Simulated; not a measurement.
**CsPbBr$_{3}$: band-structure calculation (part 2 of 2)**

The same run, continued: CsPbBr$_{3}$ (5 atoms in the cell); DFT, HSE06, plane waves, PAW, no spin polarisation; cutoff 420 eV, 4×4×4 k-mesh, fixed occupations. The structure was built on a prototype by a generator; it need not be a known phase. The geometry comes from this level: r2SCAN (a point of a series of strains). It belongs to a series of runs on one base structure; here: hydrostatic strain +4.0%.

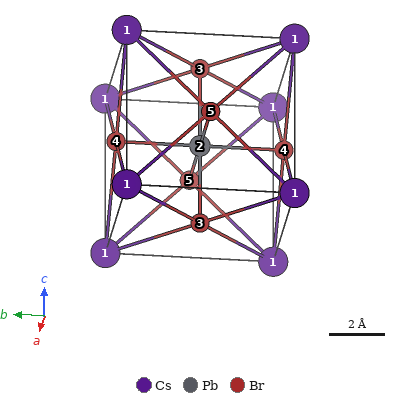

The structure (ball-and-stick view of the cell of the calculation, seen at an oblique angle; atoms are numbered from 1 in the order of the input). An atom can appear more than once, as a periodic image.

File bands.tsv, continued:
```
0.000000	-22.543606	-18.146204	-18.146204	-18.073278	-18.073278	-18.073278	-15.031020	-14.572256	-14.572256	-8.329742	-8.329742	-8.329742	-7.019700	-3.489410	-3.489410	-3.489410	-1.602137	-1.602137	-1.602137	-1.519027	-1.519027	-1.519027	4.376062	5.727327	5.727327	6.462343	6.462343
0.508292	-22.543161	-18.146178	-18.122068	-18.073798	-18.073798	-18.073268	-14.890692	-14.757468	-14.571130	-8.325363	-8.323796	-8.323796	-7.587130	-3.391820	-3.391820	-2.108925	-1.729007	-1.729007	-1.682735	-1.586610	-1.586610	-1.124938	3.498034	5.720246	6.092804	6.092805	6.314254
1.016585	-22.542761	-18.134392	-18.109092	-18.074336	-18.073784	-18.073784	-14.757656	-14.757656	-14.735215	-8.335814	-8.335814	-8.318869	-8.087242	-3.263384	-2.332214	-1.842422	-1.842422	-1.769488	-1.769488	-1.763059	-1.217768	-0.549148	3.120318	3.120318	5.743620	6.604863	6.675437
1.524877	-22.542399	-18.109084	-18.109084	-18.074330	-18.074330	-18.074330	-14.755414	-14.755414	-14.755414	-8.549820	-8.347307	-8.347307	-8.347307	-2.221018	-2.221018	-2.221018	-1.759008	-1.759008	-1.210553	-1.210553	-1.210553	0.000000	2.701517	2.701517	2.701517	5.891674	6.661965
```

File rho_z.tsv:
```
# z_ang	rho[e/angstrom^3]
# format = dft-planar-average/11
# lattice	6.180679772	0.000000000	0.000000000
# lattice	0.000000000	6.180679772	0.000000000
# lattice	0.000000000	0.000000000	6.180679772
# sites	5
# site	55	0.000000000	0.000000000	0.000000000
# site	82	3.090339886	3.090339886	3.090339886
# site	35	3.090339886	3.090339886	0.000000000
# site	35	3.090339886	0.000000000	3.090339886
# site	35	0.000000000	3.090339886	3.090339886
0.000000	2.248420e-1
0.137348	2.243929e-1
0.274697	2.216001e-1
0.412045	2.123565e-1
0.549394	1.923433e-1
0.686742	1.615601e-1
0.824091	1.256856e-1
0.961439	9.225953e-2
1.098788	6.624330e-2
1.236136	4.892946e-2
1.373484	3.951267e-2
1.510833	3.691143e-2
1.648181	4.071197e-2
1.785530	5.141873e-2
1.922878	7.063673e-2
2.060227	1.010168e-1
2.197575	1.457191e-1
2.334923	2.064379e-1
2.472272	2.795533e-1
2.609620	3.554570e-1
2.746969	4.238276e-1
2.884317	4.769559e-1
3.021666	5.070644e-1
3.159014	5.070644e-1
3.296363	4.769559e-1
3.433711	4.238276e-1
3.571059	3.554570e-1
3.708408	2.795533e-1
3.845756	2.064379e-1
3.983105	1.457191e-1
4.120453	1.010168e-1
4.257802	7.063673e-2
4.395150	5.141873e-2
4.532498	4.071197e-2
4.669847	3.691143e-2
4.807195	3.951267e-2
4.944544	4.892946e-2
5.081892	6.624330e-2
5.219241	9.225953e-2
5.356589	1.256856e-1
5.493938	1.615601e-1
5.631286	1.923433e-1
5.768634	2.123565e-1
5.905983	2.216001e-1
6.043331	2.243929e-1
```

File v_z.tsv:
```
# z_ang	v_es[eV]	v_tot[eV]
# format = dft-planar-average/11
# xc	hse06
# density_cutoff_ev	1680
# datasets	Cs=:simpson_from_first_knot:soft:fock:shift=0	Pb=:simpson_from_first_knot:soft:fock:shift=0	Br=:simpson_from_first_knot:soft:fock:shift=0
# lattice	6.180679772	0.000000000	0.000000000
# lattice	0.000000000	6.180679772	0.000000000
# lattice	0.000000000	0.000000000	6.180679772
# sites	5
# site	55	0.000000000	0.000000000	0.000000000
# site	82	3.090339886	3.090339886	3.090339886
# site	35	3.090339886	3.090339886	0.000000000
# site	35	3.090339886	0.000000000	3.090339886
# site	35	0.000000000	3.090339886	3.090339886
0.000000	-1.043500e0	-7.986104e0
0.137348	-8.784429e-1	-7.730084e0
0.274697	-3.840244e-1	-6.998511e0
0.412045	4.293493e-1	-5.862129e0
0.549394	1.516435e0	-4.422547e0
0.686742	2.743178e0	-2.844596e0
0.824091	3.899308e0	-1.347880e0
0.961439	4.815020e0	-1.050722e-1
1.098788	5.467638e0	8.391455e-1
1.236136	5.889439e0	1.482642e0
1.373484	6.122196e0	1.838397e0
1.510833	6.216925e0	1.886739e0
1.648181	6.183165e0	1.721481e0
1.785530	6.009225e0	1.379176e0
1.922878	5.665242e0	6.843077e-1
2.060227	5.072637e0	-3.900580e-1
2.197575	4.007039e0	-1.981537e0
2.334923	2.270829e0	-4.262286e0
2.472272	6.112269e-2	-7.006581e0
2.609620	-2.135793e0	-9.766958e0
2.746969	-3.915980e0	-1.209967e1
2.884317	-5.109428e0	-1.374250e1
3.021666	-5.697859e0	-1.458088e1
3.159014	-5.697859e0	-1.458088e1
3.296363	-5.109428e0	-1.374250e1
3.433711	-3.915980e0	-1.209967e1
3.571059	-2.135793e0	-9.766958e0
3.708408	6.112269e-2	-7.006581e0
3.845756	2.270829e0	-4.262286e0
3.983105	4.007039e0	-1.981537e0
4.120453	5.072637e0	-3.900580e-1
4.257802	5.665242e0	6.843077e-1
4.395150	6.009225e0	1.379176e0
4.532498	6.183165e0	1.721481e0
4.669847	6.216925e0	1.886739e0
4.807195	6.122196e0	1.838397e0
4.944544	5.889439e0	1.482642e0
5.081892	5.467638e0	8.391455e-1
5.219241	4.815020e0	-1.050722e-1
5.356589	3.899308e0	-1.347880e0
5.493938	2.743178e0	-2.844596e0
5.631286	1.516435e0	-4.422547e0
5.768634	4.293493e-1	-5.862129e0
5.905983	-3.840244e-1	-6.998511e0
6.043331	-8.784429e-1	-7.730084e0
```

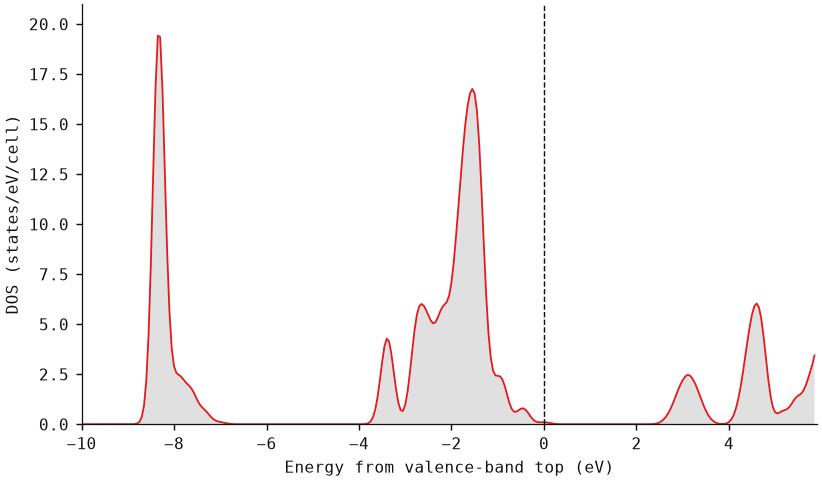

Density of states (the curve is built from the levels of the k mesh with Gaussians 0.3 eV wide, which also blur the band edges), with energies from the valence-band top. There is a gap of 2.70 eV on the k-point mesh. Small ripples come from the finite k-point mesh.

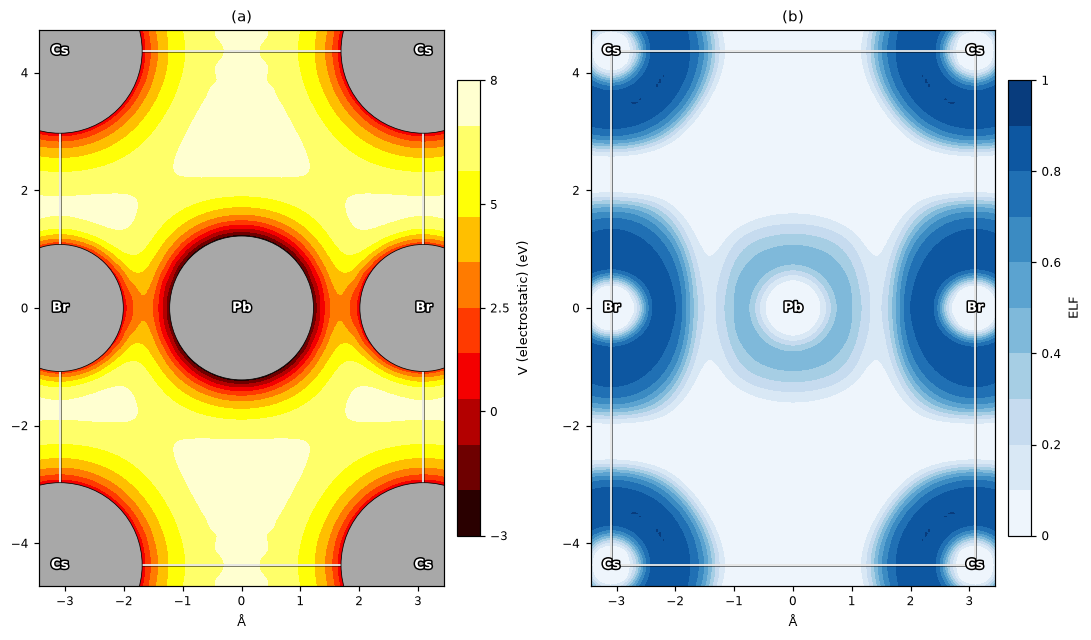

(a) electrostatic potential (local pseudopotential plus Hartree) felt by an electron; (b) electron localisation function on the (101) plane of the conventional cell. Grey discs, where drawn, cover atomic cores. The section cuts through Cs, Pb and Br sites. Pb–Br (3.09 Å): the ELF peaks at about 0.85 in the valence shell of Br, 0.8 Å from its nucleus, and drops to about 0.15 between the two atoms. Cs–Br (4.37 Å): the ELF is about 0 at the midpoint, which marks a closed-shell, largely ionic contact. The strong features right at Cs lie inside the PAW spheres (semicore, d or f shells) and say nothing about bonding. Outside the cores the potential energy rises away from the atoms and is highest about 2.3 Å from the nearest atoms; outside the discs it spans about 10 eV, and its zero is arbitrary. The plotted fields are those of the smooth pseudo-waves, so they aren't physical inside the PAW spheres.

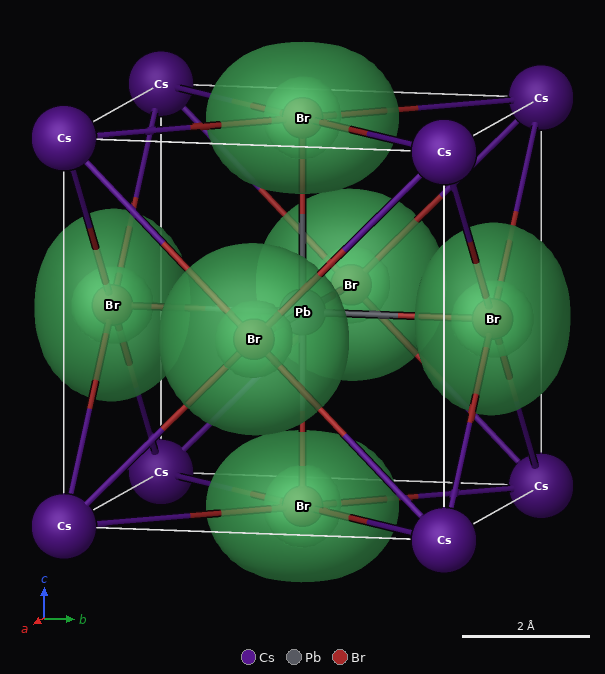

Isosurface of the electron localisation function at 0.7 (green), seen slightly off an axis. Only the valence region is drawn (cores and ρ < 0.01 e/Å³ removed). Sticks mark near contacts. The outline is the cell set on symmetry axes. Profiles from the grid: Pb–Br (3.09 Å): the ELF peaks at about 0.85 in the valence shell of Br, 0.8 Å from its nucleus, and drops to about 0.15 between the two atoms.

This output came from the following input.

Input:
```yaml
crystal:
  lattice:
    - [6.1806797723, 0.0, 0.0]
    - [0.0, 6.1806797723, 0.0]
    - [0.0, 0.0, 6.1806797723]
  atoms:
    - { symbol: Cs, position: [0.0, 0.0, 0.0] }
    - { symbol: Pb, position: [0.5, 0.5, 0.5] }
    - { symbol: Br, position: [0.5, 0.5, 0.0] }
    - { symbol: Br, position: [0.5, 0.0, 0.5] }
    - { symbol: Br, position: [0.0, 0.5, 0.5] }
kpoints:
  mp_grid: { grid: [4, 4, 4] }
  band_path:
    path: [[0.0, 0.0, 0.0], [0.0, 0.5, 0.0], [0.5, 0.5, 0.0], [0.5, 0.5, 0.5]]
    npoints: 1
hamiltonian:
  xc: hse06
scf:
  occupations: { method: fixed }
  n_extra_bands: 5
output:
  forces: true
  stress: true
  eigenvalues: true
  write_density: true
  write_potential: true
  elf: true
  volumetric_format: npy
```

Results in brief:

| quantity | value |
| --- | --- |
| outcome | converged |
| space group (tolerance 0.01 Å) | Pm-3m (221) |
| electrons treated | 44 |
| free energy | −25947.5039 eV |
| Fermi energy | 1.386 eV |
| gap on the k-point mesh | 2.70 eV |
| pressure | −1.61 GPa |
| largest force (length of the vector) | under 0.001 eV/Å |
| hardware | 1 × NVIDIA H100 80GB HBM3, 2 threads of AMD EPYC (Zen 3), 1656 GiB of memory available, shared host |
| wall time | 61 s (CPU time 69 s) |
| peak memory | 4.1 GiB |

Remarks:

Warnings of the run: the exchange loop's threshold is looser than advised for the stress; the SCF threshold is looser than advised for the printed stress. Spin–orbit coupling is left out, which matters for Pb.
